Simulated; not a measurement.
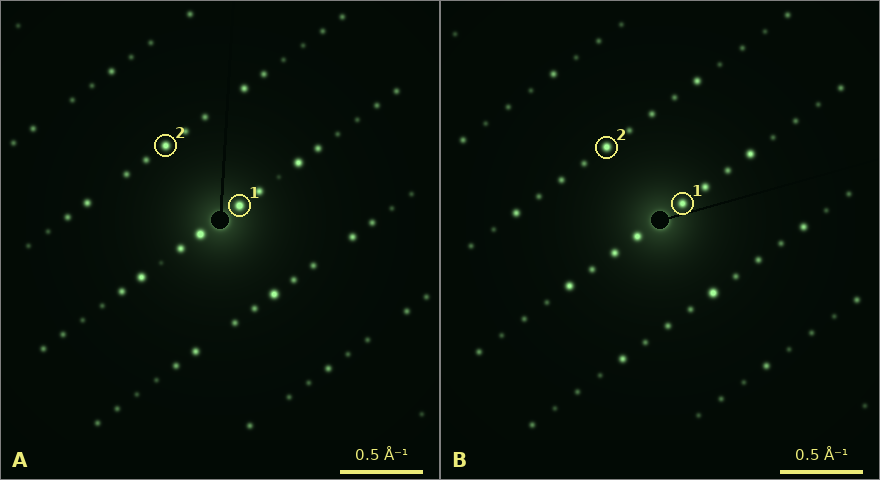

Kinematic electron diffraction patterns (300 kV, B = 0.5 Å², same scale) along [1-10] of the run's own cell, for the start and the end of one relaxation of TiSe2 with DFT PBE, scalar-relativistic, plane waves, PAW. k mesh 12×12×6. The start is a known structure type, and the relaxation ends in the nearest stationary point of its symmetry, not necessarily the ground state. Spot 1 is 0 0 -1 and spot 2 is 1 1 0 in both.

Start structure:

```yaml
crystal:
  lattice:
    - [3.60882, 0.00000, 0.00000]
    - [-1.80441, 3.12533, 0.00000]
    - [0.00000, 0.00000, 5.82178]
  atoms:
    - { symbol: Ti, position: [0.00000, 0.00000, 0.00000] }
    - { symbol: Se, position: [0.33333, 0.66667, 0.25200] }
    - { symbol: Se, position: [0.66667, 0.33333, 0.74800] }
```

> Which pattern belongs to the start structure, and which to the relaxed one?

B is the start: its cell gives d(1) = 5.822 Å, d(2) = 1.804 Å and an angle of 90.0°. A is the relaxed structure, with d(1) = 6.711 Å (+15.3 %), d(2) = 1.772 Å (-1.8 %) and 90.0°.

> Name reflections whose intensity changes strongly on relaxation.

1 1 3 fades out of sight; 0 0 3 goes from 12 to 0.2 % of the strongest spot; 0 0 5 goes from 1.9 to 22 % of the strongest spot; 1 1 5 goes from 1.1 to 12 % of the strongest spot.

> What did the relaxation do to the structure and the energy?

The volume changed by +11.2 % to 24.34 Å³ an atom; with the mean shift removed, the atoms moved by up to 0.15 Å relative to the cell; the space group stayed P-3m1 (No. 164); the free energy fell by 25 meV an atom. Relaxed cell: a = 3.545 Å, b = 3.545 Å, c = 6.711 Å, α = 90.00°, β = 90.00°, γ = 120.00°.

The PBE cell relaxation behind this (3 atoms in its input) took 54 s on 2 threads of Arm Neoverse V2, with a peak memory of 0.47 GiB. Command: `dft run input.yaml --threads 2 --pin off --max-ram 2662MiB --backend cpu --events-out ev --progress --plain --runs-dir out`. The host was shared, and the program was a development build.
